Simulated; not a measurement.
# armchair GaN nanoribbon (N = 7, H edges): bands by functional and under strain, part 3 of 4

Wanted: the relaxed geometry and the bands of the armchair GaN nanoribbon (N = 7, H edges).

DFT PBE, plane waves, PAW; relaxation of a wire's period (the session's first sound run).

So far, band gap (eV): step 3 (bands of the perfect wire, PBE) 2.62; step 4 (levels at the same atoms, level LDA, cutoff 420 eV, LDA PBE) 2.65; step 5 (levels at the same atoms, level PBEsol, cutoff 420 eV, PBEsol PBE) 2.67; step 6 (levels at the same atoms, level r2SCAN, cutoff 500 eV, r2SCAN PBE) 3.08.

**7. Side by side**

Times are for 8 threads of Arm Neoverse V2, shared host. The runs compared:

| no. | level | band gap (eV) | time | memory (GiB) |
| --- | --- | --- | --- | --- |
| 1 | LDA | 2.651 | 30 s | 3.8 |
| 2 | PBEsol | 2.667 | 31 s | 3.8 |
| 3 | r2SCAN | 3.077 | 53 s | 5.7 |

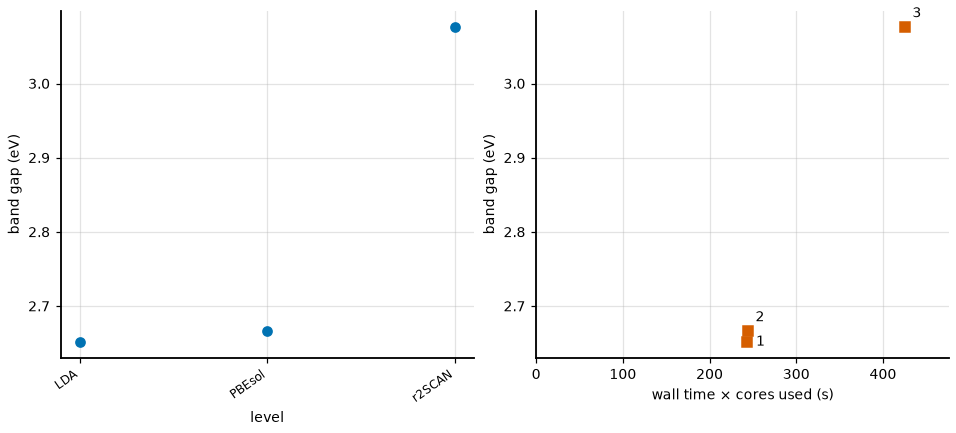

The series as plots; the last panel sets the first result against cost, with the runs numbered as in the table.

**8. With spin-orbit coupling**

This step: DFT PBE, plane waves, fully relativistic PAW; bands of a perfect wire with spin-orbit coupling.

Spin-orbit coupling mixes the spins and splits bands that cross or touch without it, so it can open or close channels. Fully relativistic datasets take the place of the scalar ones. Against the first PBE run of this kind, the mesh along the wire has 9 points against 15.

Input file input.yaml:

```yaml
crystal:
  lattice:
    - [19.263, 0.0, 0.0]
    - [0.0, 7.0, 0.0]
    - [0.0, 0.0, 5.5709791535]
  atoms:
    - { symbol: Ga, position: [0.248682936, 0.5, 0.996882281] }
    - { symbol: Ga, position: [0.416565641, 0.5, 0.004163633] }
    - { symbol: Ga, position: [0.583434359, 0.5, 0.004163633] }
    - { symbol: Ga, position: [0.751317064, 0.5, 0.996882281] }
    - { symbol: "N", position: [0.25358717, 0.5, 0.325444854] }
    - { symbol: "N", position: [0.416835904, 0.5, 0.337027532] }
    - { symbol: "N", position: [0.583164096, 0.5, 0.337027532] }
    - { symbol: "N", position: [0.74641283, 0.5, 0.325444854] }
    - { symbol: H, position: [0.207970609, 0.5, 0.417846545] }
    - { symbol: H, position: [0.792029391, 0.5, 0.417846545] }
    - { symbol: Ga, position: [0.333889527, 0.5, 0.504932223] }
    - { symbol: Ga, position: [0.5, 0.5, 0.504000807] }
    - { symbol: Ga, position: [0.666110473, 0.5, 0.504932223] }
    - { symbol: "N", position: [0.332992094, 0.5, 0.837454857] }
    - { symbol: "N", position: [0.5, 0.5, 0.837256828] }
    - { symbol: "N", position: [0.667007906, 0.5, 0.837454857] }
    - { symbol: H, position: [0.178322525, 0.5, 0.859673311] }
    - { symbol: H, position: [0.821677475, 0.5, 0.859673311] }
kpoints:
  mp_grid: { grid: [1, 1, 9] }
  band_path: { path: ["Γ", Z], npoints: 50 }
scf:
  occupations: { method: fermi_dirac, width: 0.05 }
hamiltonian:
  xc: pbe
  pseudopotentials: { kind: paw_fr }
magnetization:
  noncollinear: true
  spin_orbit: true
```

Started as:

```sh
$ dft run input.yaml --threads 8 --pin off --max-ram 16384MiB --backend cpu --events-out ev --progress --plain --runs-dir out
```

Numbers of over 12 decimals in the logs are rounded to 6 here.

Output:

```text
[...]
non-collinear run that drives no moment, with spin-orbit: no starting moment large enough to seed its density (crystal.atoms[].spin), no starting occupations that ask for one, no magnetisation constraint and no magnetic field, so the semilocal B_xc is pinned to zero
Crystal: 18 atoms, lattice volume = 751.196 Å³
Basis set: ecut = 420 eV, 14681 PW (Γ)
Bands: 166, of which v1, the nominal top of the filled ones, is band 130 counted from 1 (129 counted from 0)
Symmetry: 4 space group operations + 4 with time reversal
[...]
k-points: 5 of 9 (time reversal used)
Projection manifold: j_resolved (fully-relativistic pseudo-atomic orbitals)
[...]
SCF iter   1: F=—  HF=-29255.634487 eV  |F-HF|=—  |Δ(HF+E_count)|=         —  Δρ=8.73e-2  dr2=7.52e1  dr2_m=0.00e0 (ungated)  ethr=3.10e-3  |M|=0.00e0 ∫|m|=0.00e0 μB  |m|>n=0.0e0 m-floor=0.0e0 τ_xc=0.0e0  β_m=0.30  ⟨swp⟩=6.2  Hψ=4169  notcnv=0  defer=43
[...]
spin=Noncollinear: Resta preconditioning applied to the charge; magnetization (m_x, m_y, m_z) channels mix plain (no charge-response kernel on spin).
SCF iter   2: F=—  HF=-29236.461885 eV  |F-HF|=—  |Δ(HF+E_count)|=    1.92e1  Δρ=2.98e-2  dr2=8.17e0  dr2_m=0.00e0 (ungated)  ethr=3.10e-3  |M|=0.00e0 ∫|m|=0.00e0 μB  |m|>n=0.0e0 m-floor=0.0e0 τ_xc=0.0e0  β_m=0.36  ⟨swp⟩=3.2  Hψ=1759  notcnv=0  defer=158
[...]
SCF iter  11: F=-29234.294839 eV  HF=-29234.294839 eV  |F-HF|=4.11e-8  |Δ(HF+E_count)|=   3.34e-7  Δρ=3.56e-6  dr2=8.08e-8  dr2_m=0.00e0 (ungated)  ethr=7.69e-11  |M|=0.00e0 ∫|m|=0.00e0 μB  |m|>n=0.0e0 m-floor=0.0e0 τ_xc=0.0e0  ⟨swp⟩=16.8  Hψ=5155  notcnv=0
SCF 1 converged in 11 iterations: F = -29234.294839 eV  dr2 = 8.08e-8
[...]
SCF converged after 11 iterations
Magnetization: |M| = 0.0000 μB,  M = (+0.0000, +0.0000, +0.0000) μB
Absolute magnetization: 0.0000 μB (∫|m|)
  site 0: m = (+0.0000, +0.0000, +0.0000) μB, |m| = 0.0000 μB  (R = 0.64 Å)
  site 1: m = (+0.0000, +0.0000, +0.0000) μB, |m| = 0.0000 μB  (R = 0.76 Å)
  site 2: m = (+0.0000, +0.0000, +0.0000) μB, |m| = 0.0000 μB  (R = 0.76 Å)
  site 3: m = (+0.0000, +0.0000, +0.0000) μB, |m| = 0.0000 μB  (R = 0.64 Å)
  site 4: m = (+0.0000, +0.0000, +0.0000) μB, |m| = 0.0000 μB  (R = 0.42 Å)
  site 5: m = (+0.0000, +0.0000, +0.0000) μB, |m| = 0.0000 μB  (R = 0.76 Å)
  site 6: m = (+0.0000, +0.0000, +0.0000) μB, |m| = 0.0000 μB  (R = 0.76 Å)
  site 7: m = (+0.0000, +0.0000, +0.0000) μB, |m| = 0.0000 μB  (R = 0.42 Å)
  site 8: m = (+0.0000, +0.0000, +0.0000) μB, |m| = 0.0000 μB  (R = 0.42 Å)
  site 9: m = (+0.0000, +0.0000, +0.0000) μB, |m| = 0.0000 μB  (R = 0.42 Å)
  site 10: m = (+0.0000, +0.0000, +0.0000) μB, |m| = 0.0000 μB  (R = 0.76 Å)
  site 11: m = (+0.0000, +0.0000, +0.0000) μB, |m| = 0.0000 μB  (R = 0.76 Å)
  site 12: m = (+0.0000, +0.0000, +0.0000) μB, |m| = 0.0000 μB  (R = 0.76 Å)
  site 13: m = (+0.0000, +0.0000, +0.0000) μB, |m| = 0.0000 μB  (R = 0.76 Å)
  site 14: m = (+0.0000, +0.0000, +0.0000) μB, |m| = 0.0000 μB  (R = 0.77 Å)
  site 15: m = (+0.0000, +0.0000, +0.0000) μB, |m| = 0.0000 μB  (R = 0.76 Å)
  site 16: m = (+0.0000, +0.0000, +0.0000) μB, |m| = 0.0000 μB  (R = 0.64 Å)
  site 17: m = (+0.0000, +0.0000, +0.0000) μB, |m| = 0.0000 μB  (R = 0.64 Å)
Free energy (F): -29234.294839 eV
[...]
Internal energy: -29234.294839 eV  (E = F + TS)
E sigma→0 (E₀):  -29234.294839 eV
Fermi energy:    -0.805298 eV
[...]
--- Band table (eV; the first three rows and the last of 5) ---
  k-point 0: bands = [... 126 lower, -2.1764, -2.1764, -2.1393, -2.1393, 0.4835, 0.4835, 1.5287, 1.5287, ... 32 higher]
  k-point 1: bands = [... 126 lower, -2.2490, -2.2490, -2.1740, -2.1740, 0.6089, 0.6089, 1.5564, 1.5564, ... 32 higher]
  k-point 2: bands = [... 126 lower, -2.4383, -2.4383, -2.2741, -2.2741, 0.9309, 0.9309, 1.6652, 1.6652, ... 32 higher]
  k-point 4: bands = [... 126 lower, -2.6106, -2.6106, -2.4641, -2.4641, 1.8210, 1.8210, 2.2198, 2.2198, ... 32 higher]
```

The job ended after 6.4 min (8 threads of Arm Neoverse V2, shared host; peak memory 13 GiB).

Numbers from this step:

```yaml
band_gap: 2.623 eV
```

The electronic bands at the labelled points (eV, zero at the Fermi level; v1 is the highest filled band, c1 the lowest empty one):

```
point     v4     v3     v2     v1    c1    c2    c3    c4
    Γ  -1.37  -1.37  -1.33  -1.33  1.29  1.29  2.33  2.33
    Z  -1.87  -1.87  -1.66  -1.66  2.83  2.83  2.88  2.88
```

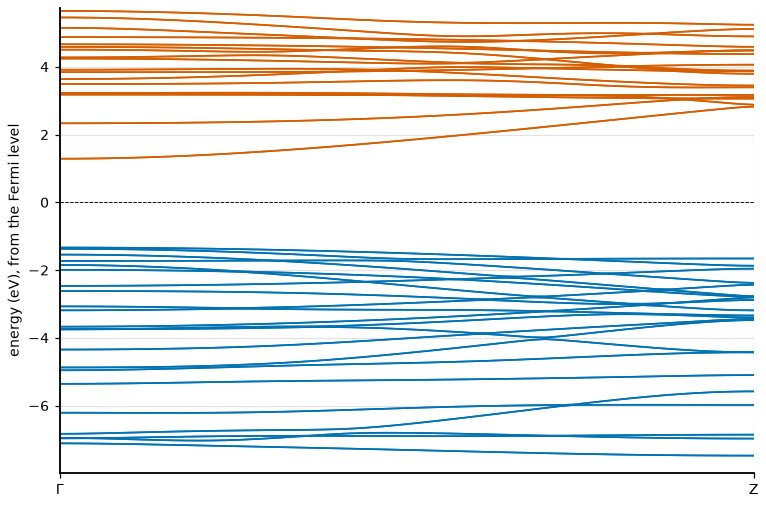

Electronic bands along the path; lines of filled and empty bands in two colours.

The gap is 2.62 eV, against 2.62 eV under PBE at the relaxed period, with no moment.

**9. Strain along the wire, period over the relaxed period 1.03, k-mesh 1×1×11**

This step: DFT PBE, plane waves, PAW; relaxation at a fixed period.

The period is set to 1.03 times the relaxed one and the atoms relax within it: strain changes bond lengths and angles, which shifts the bands against each other. Against the first PBE run of this kind, the mesh along the wire has 11 points against 15.

The cell differs from the one that the last finished run ended in (c 5.571 → 5.738 Å).

input.yaml: that of step 8 with these lines changed.

```diff
@@ -4,3 +4,3 @@
     - [0.0, 7.0, 0.0]
-    - [0.0, 0.0, 5.5709791535]
+    - [0.0, 0.0, 5.7381085281]
   atoms:
@@ -25,3 +25,3 @@
 kpoints:
-  mp_grid: { grid: [1, 1, 9] }
+  mp_grid: { grid: [1, 1, 11] }
   band_path: { path: ["Γ", Z], npoints: 50 }
@@ -31,5 +31,6 @@
   xc: pbe
-  pseudopotentials: { kind: paw_fr }
-magnetization:
-  noncollinear: true
-  spin_orbit: true
+relax:
+  max_steps: 40
+  f_tol: 0.02
+output:
+  stress: true
```

Output:

```text
Warning: output.stress: scf.convergence.dr2_threshold = 1e-7 eV (the SCF's general default) is looser than the 1.8e-9 eV advised for a printed stress (1e-10 eV for each atom of the cell: 18). What an SCF threshold leaves in a stress goes as its square root, and in the free energy as the threshold itself, and one threshold admits the most on a small cell: [figures from the program's tests cut] Every solve of this run  [...]
[...]
Crystal: 18 atoms, lattice volume = 773.732 Å³
Basis set: ecut = 420 eV, 15133 PW (Γ), exchange–correlation on 270×96×80 points (8 copies of the dense FFT grid, shifted against one another)
Bands: 83, of which v1, the nominal top of the filled ones, is band 65 counted from 1 (64 counted from 0)
Symmetry: 4 space group operations
[...]
k-points: 6 of 11 (time reversal used)
[...]
SCF iter   1: F=—  HF=-29233.449651 eV  |F-HF|=—  |Δ(HF+E_count)|=         —  Δρ=2.07e-3  dr2=2.82e-2  ethr=1.77e-3  ⟨swp⟩=6.3  Hψ=2152  notcnv=0  defer=5
[...]
SCF iter   6: F=-29233.467003 eV  HF=-29233.466996 eV  |F-HF|=7.29e-6  |Δ(HF+E_count)|=   1.03e-6  Δρ=2.26e-5  dr2=2.85e-6  ethr=7.69e-9  ⟨swp⟩=5.0  Hψ=1724  notcnv=0
SCF 1 converged in 6 iterations: F = -29233.467003 eV  dr2 = 2.85e-6
[...]
relax step   1: F+E_penalty+E_count = -29233.46700320 eV  Δ(F+E_penalty+E_count) = +0.000e0 eV  max|allowed force component| = 6.028e-1 eV/Å  Δτ_max = 0.0000 Å  (6 SCF iters, dr2 threshold 1.00e-5 eV, accepted)
[...]
SCF iter   6: F=-29233.546544 eV  HF=-29233.546546 eV  |F-HF|=2.22e-6  |Δ(HF+E_count)|=   3.57e-6  Δρ=2.51e-5  dr2=4.89e-6  ethr=1.75e-8  ⟨swp⟩=5.0  Hψ=1681  notcnv=0
SCF 2 converged in 6 iterations: F = -29233.546544 eV  dr2 = 4.89e-6
[...]
relax step   2: F+E_penalty+E_count = -29233.54654410 eV  Δ(F+E_penalty+E_count) = -7.954e-2 eV  max|allowed force component| = 3.068e-1 eV/Å  Δτ_max = 0.0605 Å  (6 SCF iters, dr2 threshold 2.27e-5 eV, accepted)
SCF iter   1: F=—  HF=-29233.581681 eV  |F-HF|=—  |Δ(HF+E_count)|=         —  Δρ=2.77e-3  dr2=3.67e-2  ethr=3.04e-4  ⟨swp⟩=4.0  Hψ=1227  notcnv=0  defer=70
[...]
SCF iter   6: F=-29233.572101 eV  HF=-29233.572102 eV  |F-HF|=5.64e-7  |Δ(HF+E_count)|=   4.21e-6  Δρ=1.41e-5  dr2=1.61e-6  ethr=4.53e-9  ⟨swp⟩=3.0  Hψ=2064  notcnv=0
SCF 3 converged in 6 iterations: F = -29233.572101 eV  dr2 = 1.61e-6
relax step   3: F+E_penalty+E_count = -29233.57210103 eV  Δ(F+E_penalty+E_count) = -2.556e-2 eV  max|allowed force component| = 4.561e-2 eV/Å  Δτ_max = 0.0429 Å  (6 SCF iters, dr2 threshold 5.88e-6 eV, accepted)
SCF iter   1: F=—  HF=-29233.572626 eV  |F-HF|=—  |Δ(HF+E_count)|=         —  Δρ=2.59e-4  dr2=3.50e-4  ethr=2.26e-6  ⟨swp⟩=2.2  Hψ=1073  notcnv=0  defer=66
[...]
SCF iter   6: F=-29233.572456 eV  HF=-29233.572456 eV  |F-HF|=1.03e-8  |Δ(HF+E_count)|=   8.61e-9  Δρ=2.17e-6  dr2=3.41e-8  ethr=7.69e-11  ⟨swp⟩=5.0  Hψ=1762  notcnv=0
SCF 4 converged in 6 iterations: F = -29233.572456 eV  dr2 = 3.41e-8
relax step   4: F+E_penalty+E_count = -29233.57245570 eV  Δ(F+E_penalty+E_count) = -3.547e-4 eV  max|allowed force component| = 1.304e-2 eV/Å  Δτ_max = 0.0035 Å  (6 SCF iters, accepted)
[...]
the band table was solved once a step of the walk had ended and its energy, with any forces and stress, was formed, with the checks that follow a solve (2709 applications of the Hamiltonian). They found nothing against the state; the energy, forces and stress were not computed again (output.eigenvalues in the input reference)
[...]
SCF converged after 6 iterations
Free energy (F): -29233.572456 eV
[...]
Internal energy: -29233.572456 eV  (E = F + TS)
E sigma→0 (E₀):  -29233.572456 eV
Fermi energy:    -0.978451 eV
[...]
--- Forces (eV/Å), atoms counted from 1 ---
  atom   1  Ga    -0.00691835     0.00000000     0.00350835
  atom   2  Ga    -0.00153659     0.00000000     0.00349824
  atom   3  Ga     0.00153659     0.00000000     0.00349824
  atom   4  Ga     0.00691835     0.00000000     0.00350835
  atom   5  N      0.01304362     0.00000000     0.00097162
  atom   6  N     -0.00101553     0.00000000    -0.00393791
  atom   7  N      0.00101553     0.00000000    -0.00393791
  atom   8  N     -0.01304362     0.00000000     0.00097162
  atom   9  H     -0.01148851     0.00000000    -0.00335812
  atom  10  H      0.01148851     0.00000000    -0.00335812
  atom  11  Ga    -0.00474070     0.00000000    -0.00292969
  atom  12  Ga     0.00000000     0.00000000     0.00635805
  atom  13  Ga     0.00474070     0.00000000    -0.00292969
  atom  14  N      0.00172714     0.00000000     0.00421535
  atom  15  N      0.00000000     0.00000000    -0.00682598
  atom  16  N     -0.00172714     0.00000000     0.00421535
  atom  17  H     -0.00166141     0.00000000    -0.00174694
  atom  18  H      0.00166141     0.00000000    -0.00174694
  max |Σ_I F_I| component: 2.61e-5 eV/Å
--- Stress (GPa, compression-positive) ---
        0.024356       0.000000       0.000000
        0.000000       0.214610       0.000000
        0.000000       0.000000      -2.213124
  P = ⅓ Tr σ = -0.6581 GPa (-6.581 kbar)
--- Band table (eV; the first three rows and the last of 6) ---
  k-point 0: bands = [... 61 lower, -2.5769, -2.4955, -2.3074, -2.2288, 0.2297, 1.3114, 2.2186, 2.2539, ... 14 higher]
  k-point 1: bands = [... 61 lower, -2.5739, -2.5569, -2.3542, -2.2520, 0.3236, 1.3306, 2.2328, 2.2611, ... 14 higher]
  k-point 2: bands = [... 61 lower, -2.7262, -2.5724, -2.4788, -2.3193, 0.5716, 1.4013, 2.2533, 2.2656, ... 14 higher]
  k-point 5: bands = [... 61 lower, -3.1692, -2.8766, -2.6998, -2.5183, 1.6885, 2.0632, 2.0678, 2.2047, ... 14 higher]
--- Relaxed structure (4 steps of the walk, 4 accepted, 0 SCFs on fresh bases) ---
  F+E_penalty+E_count = -29233.57245570 eV   max|allowed force component| = 1.304e-2 eV/Å
  atoms:
    - { symbol: Ga, position: [0.252501, 0.5, 1.000475] }
    - { symbol: Ga, position: [0.417660, 0.5, 0.00644142] }
    - { symbol: Ga, position: [0.582340, 0.5, 0.00644142] }
    - { symbol: Ga, position: [0.747499, 0.5, 1.000475] }
    - { symbol: N, position: [0.257458, 0.5, 0.321602] }
    - { symbol: N, position: [0.417826, 0.5, 0.334094] }
    - { symbol: N, position: [0.582174, 0.5, 0.334094] }
    - { symbol: N, position: [0.742542, 0.5, 0.321602] }
    - { symbol: H, position: [0.210795, 0.5, 0.405273] }
    - { symbol: H, position: [0.789205, 0.5, 0.405273] }
    - { symbol: Ga, position: [0.335899, 0.5, 0.507321] }
    - { symbol: Ga, position: [0.5, 0.5, 0.505876] }
    - { symbol: Ga, position: [0.664101, 0.5, 0.507321] }
    - { symbol: N, position: [0.335178, 0.5, 0.833831] }
    - { symbol: N, position: [0.5, 0.5, 0.834158] }
    - { symbol: N, position: [0.664822, 0.5, 0.833831] }
    - { symbol: H, position: [0.180775, 0.5, 0.874999] }
    - { symbol: H, position: [0.819225, 0.5, 0.874999] }
```

The job ended after 43 s (8 threads; peak memory 4 GiB).

The steps of the relaxation:

```csv
step,energy less that of the first step (eV),largest force component (eV/Å)
1,0.0000,0.6028
2,-0.0795,0.3068
3,-0.1051,0.0456
4,-0.1055,0.0130
```

The run keeps the 4 symmetry operations that it works with, so distortions that break them were not tested.

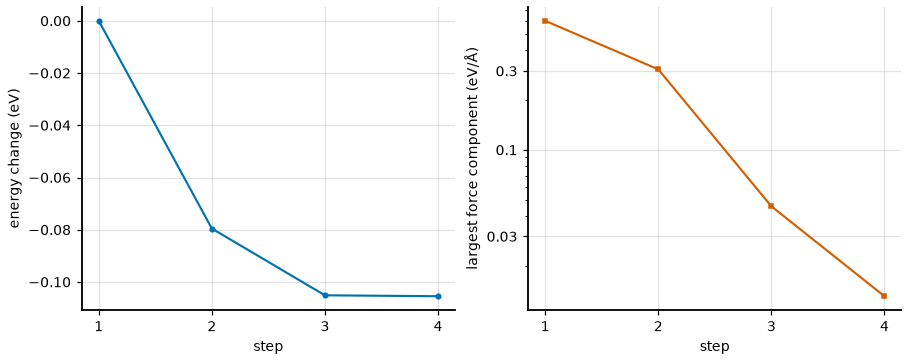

Energy and largest force along the relaxation.

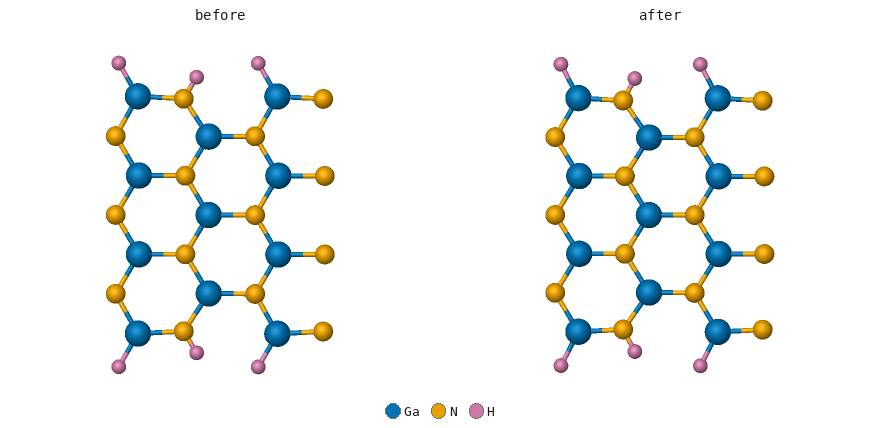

Before and after, at one scale.

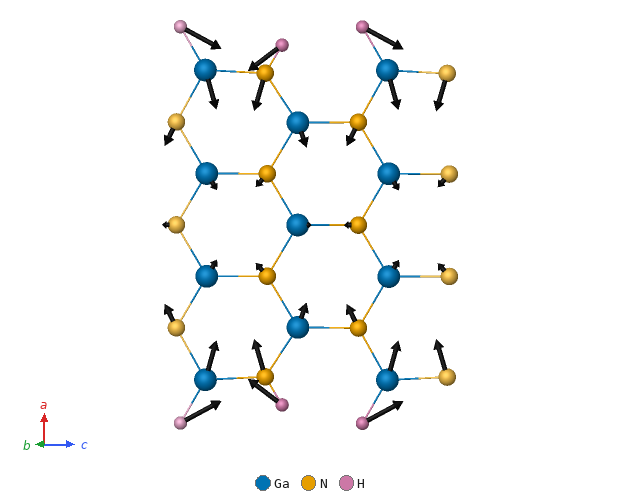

Displacements in the relaxation, exaggerated; the longest in the cell stands for 0.10 Å. Some periodic images of atoms are drawn too.

The atoms that moved most (Å):

```csv
atom,dx,dy,dz,length
H18,-0.047,0.000,0.088,0.100
H17,0.047,0.000,0.088,0.100
H10,-0.054,0.000,-0.072,0.090
H9,0.054,0.000,-0.072,0.090
N5,0.075,0.000,-0.022,0.078
N8,-0.075,0.000,-0.022,0.078
Ga4,-0.074,0.000,0.021,0.076
Ga1,0.074,0.000,0.021,0.076
```

Final coordinates:

```cif
data_structure
_symmetry_space_group_name_H-M 'P 1'
_symmetry_Int_Tables_number 1
_cell_length_a 19.2630
_cell_length_b 7.0000
_cell_length_c 5.7381
_cell_angle_alpha 90.000
_cell_angle_beta 90.000
_cell_angle_gamma 90.000
_cell_volume 773.73
loop_
_atom_site_label
_atom_site_type_symbol
_atom_site_fract_x
_atom_site_fract_y
_atom_site_fract_z
_atom_site_occupancy
Ga1 Ga 0.25250 0.50000 0.00048 1
Ga2 Ga 0.41766 0.50000 0.00644 1
Ga3 Ga 0.58234 0.50000 0.00644 1
Ga4 Ga 0.74750 0.50000 0.00048 1
N5 N 0.25746 0.50000 0.32160 1
N6 N 0.41783 0.50000 0.33409 1
N7 N 0.58217 0.50000 0.33409 1
N8 N 0.74254 0.50000 0.32160 1
H9 H 0.21080 0.50000 0.40527 1
H10 H 0.78920 0.50000 0.40527 1
Ga11 Ga 0.33590 0.50000 0.50732 1
Ga12 Ga 0.50000 0.50000 0.50588 1
Ga13 Ga 0.66410 0.50000 0.50732 1
N14 N 0.33518 0.50000 0.83383 1
N15 N 0.50000 0.50000 0.83416 1
N16 N 0.66482 0.50000 0.83383 1
H17 H 0.18077 0.50000 0.87500 1
H18 H 0.81923 0.50000 0.87500 1
```

This step gave:

```
band gap : 2.459 eV
```

The electronic bands at the labelled points (eV, zero at the Fermi level):

| point | band 62 | band 63 | band 64 | band 65 | band 66 | band 67 | band 68 | band 69 |
| --- | --- | --- | --- | --- | --- | --- | --- | --- |
| Γ | -1.60 | -1.52 | -1.33 | -1.25 | 1.21 | 2.29 | 3.20 | 3.23 |
| Z | -2.28 | -1.85 | -1.77 | -1.54 | 2.83 | 2.90 | 3.11 | 3.18 |

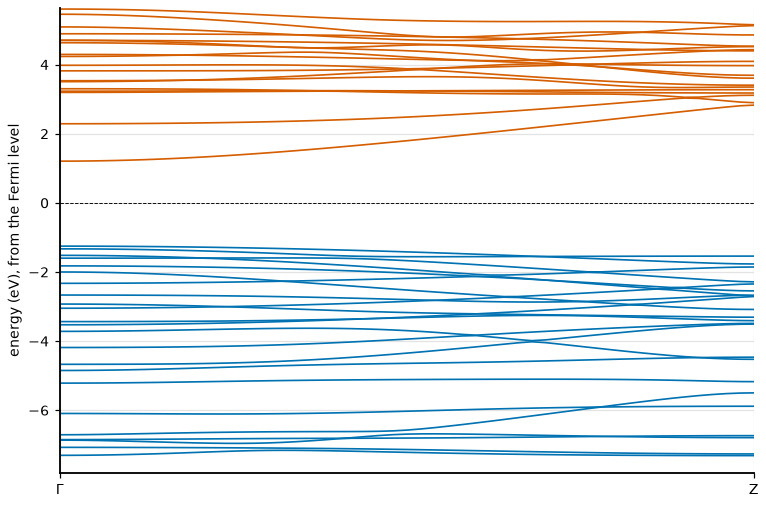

Electronic bands along the path; lines of filled and empty bands in two colours.

The gap is 2.46 eV, against 2.62 eV under PBE at the relaxed period.

(Part 3 of 4 ends here.)

[Logs are printed without paths, hosts, clocks, repeated set-up lines and the standing remarks that a program may print on its own settings, such as how far it seeks lower states.]

[Hosts, paths, dates, database ids (printed as entryN), source tags and the programs' standing remarks are cut or masked in the printed files.]
